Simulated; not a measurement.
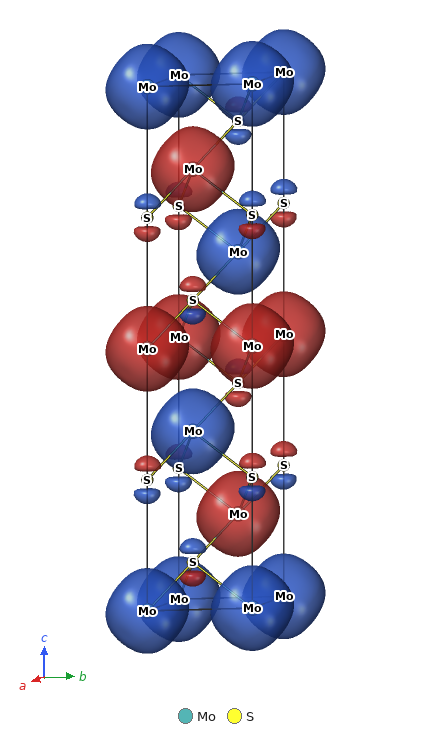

Figure. MoS. Isosurfaces of the spin density (up minus down) at +0.05 (blue) and −0.05 e/Å³ (red), seen slightly off an axis. Sticks mark near contacts.

Space group Fm-3m (the run itself found R-3m); started from the rock salt prototype, which need not be the ambient phase; computed pressure about −3 GPa in this cell; the SCF solution may not be the lowest one; Hubbard U of 4.38 eV on Mo d only; the program warned that a lower state may break the symmetry and another magnetic order may lie lower; spin-polarised.

Level of theory: DFT r2SCAN+U, scalar-relativistic, plane waves, PAW.

```
CELL_PARAMETERS angstrom
2.73394 0.00000 2.73394
-2.73394 2.73394 0.00000
-10.93577 -10.93577 10.93577
ATOMIC_POSITIONS crystal
Mo 0.00000 0.00000 0.00000
Mo 0.66667 0.33333 0.33333
Mo 0.33333 0.66667 0.66667
S 0.00000 0.00000 0.25000
S 0.66667 0.33333 0.58333
S 0.33333 0.66667 0.91667
Mo 0.33333 0.66667 0.16667
Mo 0.00000 0.00000 0.50000
Mo 0.66667 0.33333 0.83333
S 0.66667 0.33333 0.08333
S 0.33333 0.66667 0.41667
S 0.00000 0.00000 0.75000
```

Which atoms carry the moments, and with what signs?

Answer. The largest spin moments sit on Mo: +3.1 μB (×3) and −3.1 μB (×3) in one cell of 12 atoms: antiferromagnetic in this solution, which needn't be the ground state, with some nearest magnetic neighbours parallel and some opposed. The cell of the calculation (4 atoms) carries 0.0 μB of net spin moment.

Time and hardware: the r2SCAN+U single point behind this (4 atoms in its input) took 6.6 min on one thread of Intel Xeon at 2.5 GHz (Skylake/Cascade Lake), with a peak memory of 2 GiB. The command was `dft run input.yaml --threads 1 --pin off --max-ram 2560MiB --backend cpu --events-out ev --progress --plain --runs-dir out`. The host was shared, so the time is rough. The program was a development build.
